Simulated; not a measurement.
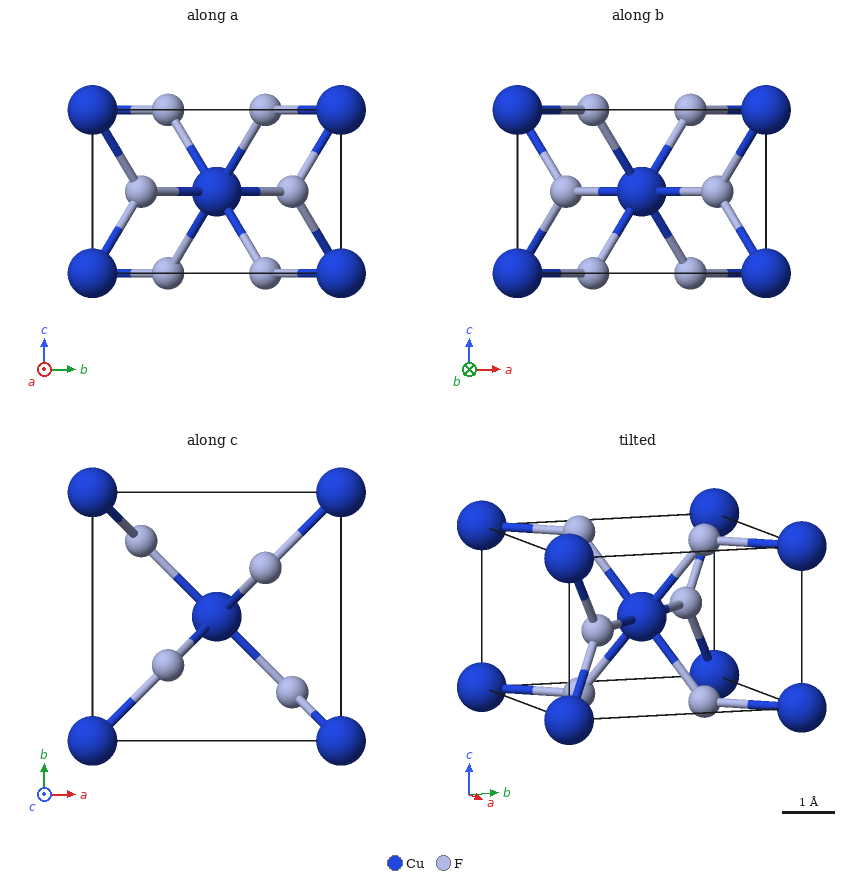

Shown here is a ball-and-stick view of the crystal, taken along the a axis, along the b axis, along the c axis and slightly off an axis. Lines trace the edges of the conventional unit cell.

Lattice parameters: a = 4.789 Å, b = 4.789 Å, c = 3.148 Å, α = 90.00°, β = 90.00°, γ = 90.00°.

### Express the structure as a table of Wyckoff sites, with free fractional coordinates to two decimals.

Space group P4_2/mnm (No. 136).
```csv
atom,site,x,y,z
Cu,2a,0.00,0.00,0.00
F,4f,0.30,0.30,0.00
```

Provenance: a generated cell, made by putting these elements into a known structure type (the compound may or may not exist in this form); not relaxed. A calculation with the program used it as input.

Time and hardware: the run behind this (6 atoms in its input) needed 2 min on one thread (processor not recorded). The program was a development build.
